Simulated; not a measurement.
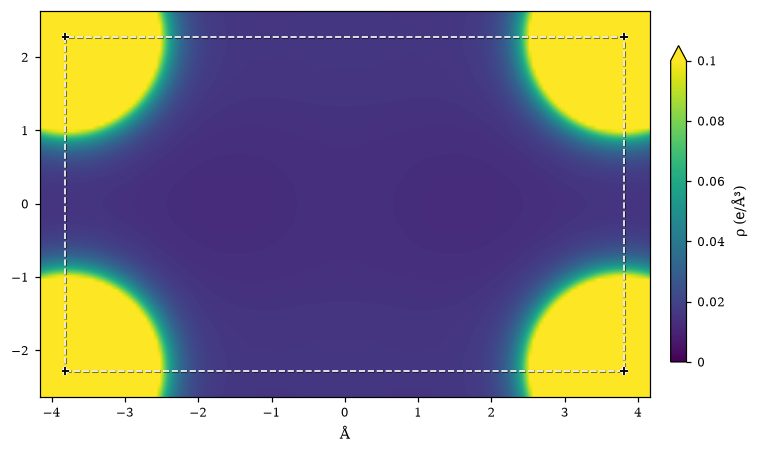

The valence electron density on a plane through atoms (crosses mark nuclei in the plane).

These are results of an electronic-structure code, DFT, BLYP, plane waves (420 eV) with PAW, scalar-relativistic, not measurements.

Candidates:
A. Pb, a = 5.81 Å, b = 5.81 Å, c = 3.46 Å, α = 90.00°, β = 90.00°, γ = 120.00°. Space group P6/mmm; set up as Pb, omega (AlB2-type); a generated structure, not necessarily the stable one; changed on purpose from its base cell (volume × 0.96).
B. K, a = 7.63 Å, b = 7.63 Å, c = 4.56 Å, α = 90.00°, β = 90.00°, γ = 120.00°. Space group P6/mmm; set up as K, omega (AlB2-type); a generated structure, not necessarily the stable one; a base cell at its own volume; computed without spin polarisation.

### Which candidate gave the map?

Candidate B: K on the (100) plane of the conventional cell, which holds K. K–K (4.56 Å): ρ is about 0.02 e/Å³ halfway.

Run times: two timed runs behind this (BLYP equation of state; inputs of 3 atoms) took 5.2 s of wall time each, on 2 threads (processor not recorded). The program was a development build.
